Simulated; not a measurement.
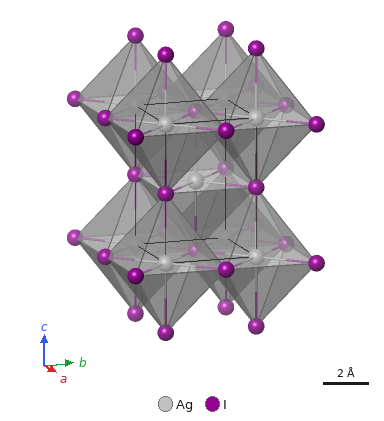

An orthographic polyhedral view of the structure, slightly off an axis. The wireframe shows the conventional unit cell. Some neighbours outside the box are added.

AgI, space group I4/mmm (No. 139), a = 4.331 Å, b = 4.331 Å, c = 6.455 Å, α = 90.00°, β = 90.00°, γ = 90.00°. The cell started as a structure type filled with these elements by a generator (whether the compound takes this form wasn't checked). The cell was then strained or its atoms displaced on purpose. An electronic-structure calculation with the program was run on it.

This one geometry was computed with an electronic-structure code (DFT, plane waves, PAW) at three levels of theory: r2SCAN, HSE06 and PBE. It was relaxed with r2SCAN and then strained.

**How does the band gap change with the level of theory?**

PBE: a gap of 0.63 eV, indirect; r2SCAN: a gap of 1.13 eV, indirect; HSE06: a gap of 1.76 eV, indirect.

**Collect the results in a table.**

| level | cutoff (eV) | k-mesh of the run's cell | gap (eV) | pressure (GPa) |
| --- | --- | --- | --- | --- |
| r2SCAN | 500 | 8×8×8 | 1.13 | -1.6 |
| HSE06 | 420 | 6×6×6 | 1.76 | -1.0 |
| PBE | 420 | 8×8×8 | 0.63 | -0.9 |

Gaps are taken on the k-mesh, the band path or extra points of each run.

Wall time of the runs with 2 atoms in the input: PBE single point, 1.2 s; r2SCAN single point, 3.3 s; HSE06 single point, 41 s. They ran on 4 threads (processor not recorded). The times give a sense of scale, and aren't a controlled comparison. The program was a development build.
